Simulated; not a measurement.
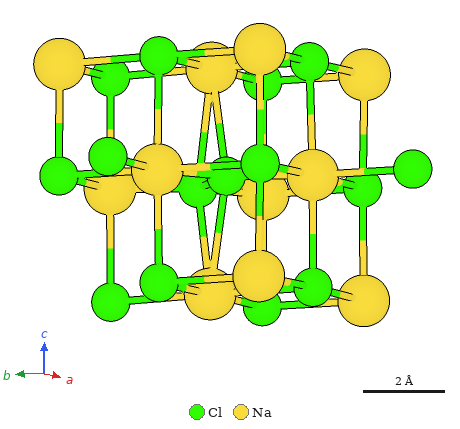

A defect cell of composition Cl₃₃Na₃₂ (cell charge −1), before the relaxation. Style: ball-and-stick. Shown: the atoms within 5.0 Å of the atom that moves most (axes of the cell of the calculation (origin shifted)), from a free direction.

These are results of an electronic-structure code, DFT, PBEsol, PAW, plane waves, not measurements.

Settings: plane-wave cutoff 420 eV; k-point mesh 1 × 1 × 1; mesh shifted by (0.25, 0.25, 0.25); no spin polarisation; atoms relaxed in a fixed cell; force threshold 0.03 eV/Å; at most 80 steps.

```xyz
65
Lattice="11.2000 0.0000 0.0000 0.0000 11.2000 0.0000 0.0000 0.0000 11.2000" Properties=species:S:1:pos:R:3 pbc="T T T"
Cl    2.8388    0.0031    0.0178
Cl    2.8046   11.1920    5.5998
Cl    2.8057    5.6112    0.0158
Cl    2.0391    4.7852    5.6155
Cl    8.4230    0.0099    0.0109
Cl    8.3800   11.1943    5.6220
Cl    8.3715    5.6165    0.0102
Cl    8.4067    5.5804    5.6046
Cl   11.1883    2.8213    0.0140
Cl   11.1748    2.7743    5.5817
Cl   11.1954    8.3735    0.0187
Cl   11.1917    8.3785    5.6017
Cl    5.5825    2.7732    0.0367
Cl    5.5744    2.8133    5.6075
Cl    5.5787    8.4066   11.1952
Cl    5.5988    8.3893    5.5845
Cl    0.0075   11.1900    2.7508
Cl    0.0198   11.1635    8.4188
Cl    0.0144    5.6047    2.7817
Cl    0.0153    5.6114    8.4328
Cl    5.5961   11.1949    2.8026
Cl    5.5636    0.0127    8.4179
Cl    5.5670    5.5981    2.8125
Cl    5.6050    5.6074    8.4225
Cl    2.8084    2.7701    2.8183
Cl    2.7386    2.8306    8.4305
Cl    2.8158    8.3925    2.7748
Cl    2.8186    8.3983    8.3796
Cl    8.4350    2.8076    2.8304
Cl    8.3951    2.8080    8.4000
Cl    8.4252    8.3834    2.8030
Cl    8.4180    8.3686    8.4046
Cl    3.5942    6.3708    5.5794
Na   11.1885    0.0137   11.1963
Na    0.0029    0.0027    5.5892
Na   11.1960    5.6017    0.0002
Na   11.1816    5.6375    5.5968
Na    5.5922    0.0020    0.0385
Na    5.5784   11.1670    5.5665
Na    5.5873    5.5833   11.1985
Na    5.5683    5.5774    5.6049
Na    2.7805    2.7416   11.1902
Na    2.8181    2.7798    5.6118
Na    2.8046    8.3698    0.0283
Na    2.7785    8.3961    5.5891
Na    8.3595    2.7961    0.0006
Na    8.3900    2.8217    5.5870
Na    8.4010    8.4202   11.1955
Na    8.3987    8.3850    5.5883
Na    2.7889    0.0087    2.8082
Na    2.7843    0.0239    8.3716
Na    2.8091    5.6291    2.8180
Na    2.8080    5.5833    8.4433
Na    8.4112   11.1946    2.7971
Na    8.3781    0.0069    8.4181
Na    8.3884    5.6121    2.8178
Na    8.4000    5.5973    8.3970
Na    0.0193    2.8368    2.7885
Na   11.1473    2.7702    8.4218
Na    0.0010    8.4200    2.7647
Na    0.0359    8.3828    8.3880
Na    5.6065    2.8017    2.7997
Na    5.5835    2.7659    8.4221
Na    5.5982    8.4295    2.7773
Na    5.6032    8.4053    8.4501
```

Question: Predict the outcome.

Answer: The largest move is that of Cl4, 1.62 Å along [−1 −1 2]. Largest moves by element: Cl 1.62 Å, Na 0.17 Å. The cell stays as it was. Among the contacts that change: Cl4–Na52 3.022 → 4.768 Å, Cl4–Na59 4.039 → 2.505 Å, Cl4–Cl33 2.221 → 3.047 Å, Cl4–Na53 3.037 → 2.504 Å. New near contacts form, among them: Cl4–Na59 (4.04 → 2.51 Å). Near contacts open, among them: Cl4–Na52 (3.02 → 4.77 Å). Among the angles between lasting bonds that change: Cl4–Na37–Cl19 89.6° → 124.4°, Cl2–Na43–Cl4 158.5° → 123.9°, Cl4–Na37–Cl8 156.3° → 123.9°. Over 13 geometry steps the energy falls by 4.364 eV per cell of the calculation. The largest force component goes from 3.7 to 0.0065 eV/Å. Cost: 16 s on 1 × NVIDIA GB300 Max-Q with 8 threads of Arm Neoverse-V2, peak memory 1.9 GiB.

After the run, drawn alike:

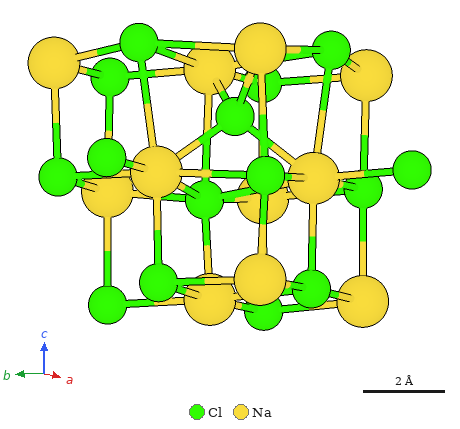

Limits of the set-up: the cell is charged, on a uniform background, and energies carry no finite-size correction.
